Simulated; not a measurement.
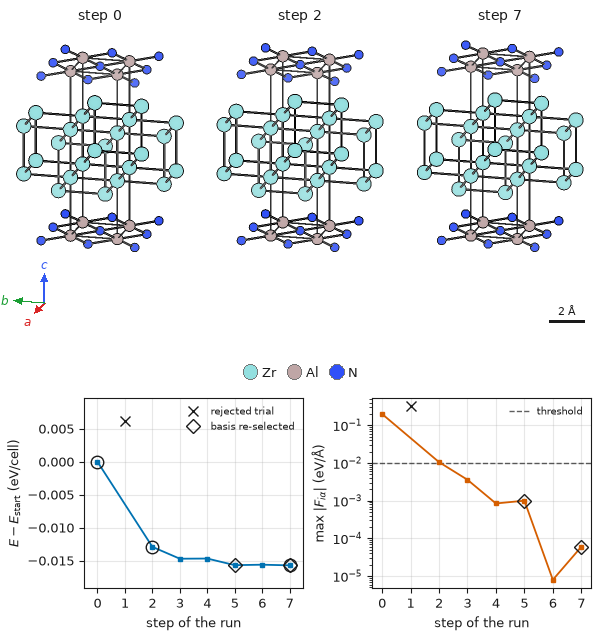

Frames of a relaxation of solid Zr2AlN (a generated structure, set up in P4/mmm), marked on the history of the run. The picture is a ball-and-stick view of the cell of the calculation, seen from a free direction.

Method: DFT PBE, scalar-relativistic, plane waves, PAW. (plane-wave cutoff 420 eV; k-point mesh 16 × 16 × 6; occupations gaussian; smearing width 0.1 eV; no spin polarisation; cell and atoms relaxed; force threshold 0.01 eV/Å; at most 80 steps)

**Describe the path.**

The largest moves relative to the cell, 0.009 Å, are those of Zr atoms. N and Al stay in place. Cell: a = b 2.787 → 2.769 Å (−0.6 %), c 9.893 → 10.157 Å (+2.7 %). Volume +1.4 %. Among the contacts that change: Zr–Zr 2.878 → 2.972 Å, Zr–Zr 2.787 → 2.769 Å, Al–N 1.970 → 1.958 Å. The space group stays P4/mmm (No. 123). Over 4 accepted moves (7 points after the start) the energy falls by 15.7 meV per cell of the calculation. The largest force component goes from 0.2 to under 0.0001 eV/Å. The pressure goes from −0.54 to 0.00 GPa. The line search rejected the trial step at point 1 of the run, counted from 0. The SCF was repeated twice at an unchanged geometry on a basis and grid sized afresh for the cell, which shifted the energy by 1.0 meV per cell of the calculation at most. Energy changes below include the shifts from bases selected anew. From step 0 to 2: Zr atoms move most (0.02 Å), volume +0.2 %, energy −12.9 meV per cell of the calculation. From step 2 to 7: volume +1.2 %, energy −2.8 meV per cell of the calculation.

```csv
step,"E − E(0), meV/atom","largest force component, eV/Å","pressure, GPa","volume, Å³/atom",note
0,0.00,0.1998,-0.54,19.207,
1,1.55,0.3176,-0.80,19.284,rejected
2,-3.22,0.0106,-0.16,19.244,
3,-3.67,0.0036,-0.04,19.423,
4,-3.67,0.0008,0.00,19.445,
5,-3.92,0.0010,0.02,19.445,"same geometry, new basis"
6,-3.90,0.0000,0.00,19.474,
7,-3.93,0.0001,0.00,19.474,"same geometry, new basis"
```

Limits of the set-up: without a dispersion correction the spacing of layers or molecules that only dispersion holds together is unreliable.

A run of the PBE cell relaxation behind this (4 atoms in its input) needed 47 s on one thread of AMD EPYC 9R45 (Zen 5), with a peak memory of 0.58 GiB. The command was `dft run input.yaml --threads 1 --pin off --max-ram 2560MiB --backend cpu --events-out ev --progress --plain --runs-dir out`. The host was shared with other jobs. The program was a development build.
